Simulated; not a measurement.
**Mending a single-point calculation on Al**

System: Al (Im-3m, 1 atom in the cell).
Method of the first run: DFT, PBE, plane waves, norm-conserving potentials.

Text and figures count atoms from 1; the logs count them from 0 in places.

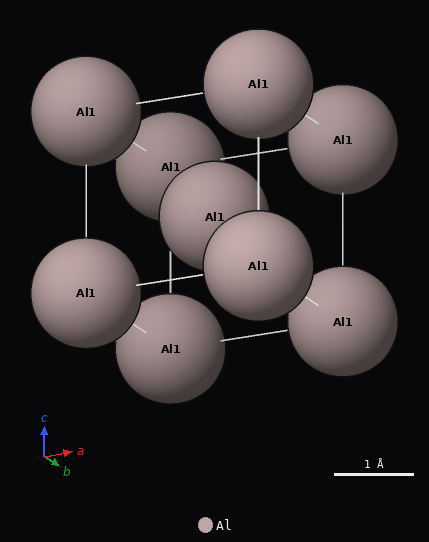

Fig. 1: The structure as given in the input (spheres-only view of the cell 2 times as large as that of the calculation, set on its symmetry axes, seen at an oblique angle; atoms are numbered from 1 in the order of the input).

## Input file, the first run
```yaml
crystal:
  lattice:
    - [-1.2211354462, 1.2211354462, 1.2211354462]
    - [1.2211354462, -1.2211354462, 1.2211354462]
    - [1.2211354462, 1.2211354462, -1.2211354462]
  atoms:
    - { symbol: Al, position: [0.0, 0.0, 0.0] }
kpoints:
  mp_grid: { grid: [18, 18, 18] }
scf:
  occupations: { method: fermi_dirac, width: 0.1 }
  max_iter: "yes please"
hamiltonian:
  xc: pbe
  pseudopotentials: { kind: nc }
output:
  forces: true
  stress: true
  eigenvalues: true
```

Launched with:
```bash
dft run input.yaml --threads 1 --pin off --max-ram 2048MiB --backend cpu --events-out ev --progress --plain --runs-dir out
```

Hardware: 1 thread of Intel Xeon (Sapphire Rapids), 64 GiB of memory available, shared host.

## Output (the first run)
```
Error: YAML parse error: error: line 12 column 13: invalid u64
  --> <input>:12:13
   |
10 | scf:
11 |   occupations: { method: fermi_dirac, width: 0.1 }
12 |   max_iter: "yes please"
   |             ^ invalid u64
13 | hamiltonian:
14 |   xc: pbe
   |
```

Q: What went wrong, and how is the input to be mended?

A: This input holds a deliberate fault: a value of the wrong type. The program refused the input: “YAML parse error: error: line 12 column 13: invalid u64 --> <input>:12:13 | 10 | scf: 11 | occupations: { method: fermi_dirac, width: 0.1 } 12 | max_iter: "yes please" | ^ invalid u64 13 | hamiltonian: 14 | xc: pbe |”

A run of the same system that converges differs from this input as follows (lines with − go, lines with + come):
```diff
-  max_iter: "yes please"
```

## Output (the second run)
```
Engine: dft, x86_64-unknown-linux-gnu
Pseudopotentials: kind: nc
Pseudopotential: Al, nc, valence charge 3, recommended cutoff 544.227725 eV (normal), Al.nc.paw
Functional definition: PBE
  parameter kappa = 0.804
  parameter beta = 0.06672455060314922
  exchange = pbe_x(kappa = kappa, mu = beta*pi^2/3)
  correlation = pbe_c(beta = beta)
Crystal: 1 atoms, lattice volume = 7.284 Å³
Basis set: ecut = 544.227725 eV, 201 PW (Γ), exchange–correlation on 36×36×36 points (8 copies of the dense FFT grid, shifted against one another)
Bands: 6, of which v1, the nominal top of the filled ones, is band 2 counted from 1 (1 counted from 0)
Symmetry: 48 space group operations
Space group: Im-3m (ITA 229), of the structure as read, at distance tolerance 1.9e-5 Å
k-points: 195 of 5832
Non-local potential: Al, projectors of the file, l = 0: 2, l = 1: 2, l = 2: 2
Initial density: superposition of atomic densities (chi_scale 0.1, normalization cell)
Initial wavefunctions: pseudopotential atomic-orbital guess
Functional: x = pbe(κ = 0.804, μ = 0.2195149727645171), c = pbe(β = 0.06672455060314922)
SCF iter   1: F=—  HF=-162.458238 eV  |F-HF|=—  |Δ(HF+E_count)|=         —  Δρ=5.77e-2  dr2=1.63e-1  ethr=3.10e-3  ⟨swp⟩=4.8  Hψ=10762  notcnv=0
preconditioner: auto → none  [metal: Δε(μ)=0.075 eV  Ē_g=22.480 eV  σ=0.100 eV  W_gap=0.18  n_scr=0 (ndim 8)  ℏωp=23.8 eV  f_vac=0.000  D(μ)=0.24/eV (n_scr^D=0)]
SCF iter   2: F=—  HF=-162.387618 eV  |F-HF|=—  |Δ(HF+E_count)|=   7.06e-2  Δρ=2.72e-2  dr2=3.63e-2  ethr=3.10e-3  ⟨swp⟩=1.9  Hψ=3074  notcnv=0  defer=46
SCF iter   3: F=—  HF=-162.366468 eV  |F-HF|=—  |Δ(HF+E_count)|=   2.12e-2  Δρ=3.67e-4  dr2=3.27e-6  ethr=1.21e-3  ⟨swp⟩=2.0  Hψ=1926  notcnv=0  defer=60
SCF iter   4: F=—  HF=-162.366439 eV  |F-HF|=—  |Δ(HF+E_count)|=   2.86e-5  Δρ=1.13e-4  dr2=4.87e-7  ethr=3.33e-9  ⟨swp⟩=8.5  Hψ=7282  notcnv=0
SCF iter   5: F=-162.366439 eV  HF=-162.366439 eV  |F-HF|=8.64e-11  |Δ(HF+E_count)|=   1.43e-7  Δρ=6.88e-6  dr2=1.15e-9  ethr=3.33e-9  ⟨swp⟩=5.0  Hψ=5890  notcnv=0
SCF 1 converged in 5 iterations: F = -162.366439 eV  dr2 = 1.15e-9
SCF converged after 5 iterations
Free energy (F): -162.366439 eV
Harris-Foulkes:  -162.366439 eV  (|F-HF|=8.64e-11)
Internal energy: -162.358579 eV  (E = F + TS)
E sigma→0 (E₀):  -162.362509 eV
Entropy (-TS):   -0.007860 eV (-7.860 meV/atom)
Fermi energy:    19.309306 eV
--- Per-component energies (eV) ---
  E_band       = 37.172246
  E_kinetic    = 41.519667
  E_local      = 14.831248  (includes V_loc(G=0)·N_el)
  E_nonlocal   = 19.046230
  E_hartree    = 0.543998
  E_xc         = -141.743472
  E_vxc        = -39.312901  (∫ρ·V_xc dr)
  E_ewald      = -96.556251
  E_smearing   = -0.007860  (= −TS)
  E_closure    = -0.000000  (closes the sum)
  Σ components = -162.366439   (vs F -162.366439, Δ=0.00e0)
--- Forces (eV/Å), atoms counted from 1 ---
  atom   1  Al     0.00000000    -0.00000000     0.00000000
  max |Σ_I F_I| component: 9.86e-31 eV/Å
--- Stress (GPa, compression-positive) ---
      325.709446      -0.000000       0.000000
       -0.000000     325.709446       0.000000
        0.000000       0.000000     325.709446
  P = ⅓ Tr σ = 325.7094 GPa (3257.094 kbar)
--- Band table (eV; the first three rows and the last of 195) ---
  k-point 0: bands = ["1.6707", "39.1235", "39.1235", "39.1235", "43.8328", "43.8328"]
  k-point 1: bands = ["1.8228", "37.9552", "38.3885", "39.0323", "42.4082", "42.9643"]
  k-point 2: bands = ["2.2765", "34.8516", "36.8449", "38.7971", "41.5412", "41.8493"]
  k-point 194: bands = ["20.4743", "20.4743", "24.2391", "24.2391", "24.2391", "40.1984"]
```

## The two runs side by side

| quantity | the first run | the second run |
| --- | --- | --- |
| outcome | refused | converged |
| free energy per atom (eV) | – | −162.3664 |
| pressure (GPa) | – | 325.71 |
| volume per atom (Å³) | – | 7.28 |
| largest force (eV/Å) | – | 0.000 |
| SCF iterations | – | 5 |
| irreducible k-points | – | 195 |
| plane waves at Γ | – | 201 |

Notes on the second run: The cell is under a pressure of 326 GPa at this level, so it is not at its volume of zero pressure.
